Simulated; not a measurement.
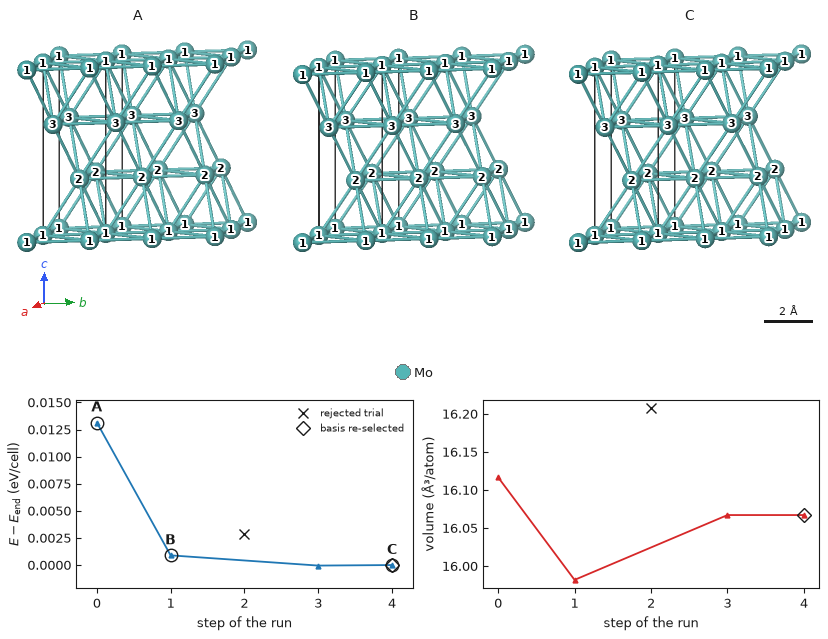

Frames of a relaxation of crystalline Mo (a generated structure, set up in R-3m), marked on the history of the run. Style: ball-and-stick. Shown: the cell of the calculation, repeated 2 × 3 × 1 with one cell outlined, slightly off an axis.

Case: stacking ABC.

Method: DFT PBE, scalar-relativistic, plane waves, PAW. (plane-wave cutoff 420 eV; k-point mesh 18 × 18 × 7; occupations gaussian; smearing width 0.1 eV; no spin polarisation; cell and atoms relaxed; force threshold 0.01 eV/Å; at most 45 steps)

Describe the path.

After 2 accepted moves (4 points after the start) the energy has fallen by 13.2 meV per cell of the calculation. All forces vanish by symmetry, so only the cell relaxes. Pressure: 0.13 GPa at the start and −0.02 GPa at the end. The line search rejected the trial step at point 2 of the run, counted from 0. The SCF was repeated once at an unchanged geometry on a basis and grid sized afresh for the cell, which shifted the energy by less than 0.05 meV per cell of the calculation at most. The atoms keep their places relative to the cell (all moves are under 0.005 Å). The drawn cell changes as follows: a = b 2.756 → 2.786 Å (+1.1 %), c 7.350 → 7.173 Å (−2.4 %); the volume changes by −0.3 %. Some distances before and after: Mo1–Mo2 2.921 → 2.881 Å, Mo1–Mo1 2.756 → 2.786 Å. The space group stays R-3m (No. 166). Cost: 3.4 min on 1 thread of Intel(R) Xeon(R) Processor @ 2.50GHz (Skylake/Cascade Lake), on a shared host, peak memory 0.53 GiB. Energy changes below include the shifts from bases selected anew. From step 0 to 1: volume −0.8 %, energy −12.3 meV per cell of the calculation. From step 1 to 4: volume +0.5 %, energy −0.9 meV per cell of the calculation.

```
step  E − E(0), meV/atom  pressure, GPa  volume, Å³/atom                      note
   0                0.00           0.13           16.117                          
   1               -4.09           1.28           15.982                          
   2               -3.42          -2.08           16.207                  rejected
   3               -4.40          -0.02           16.067                          
   4               -4.38          -0.02           16.067  same geometry, new basis
```
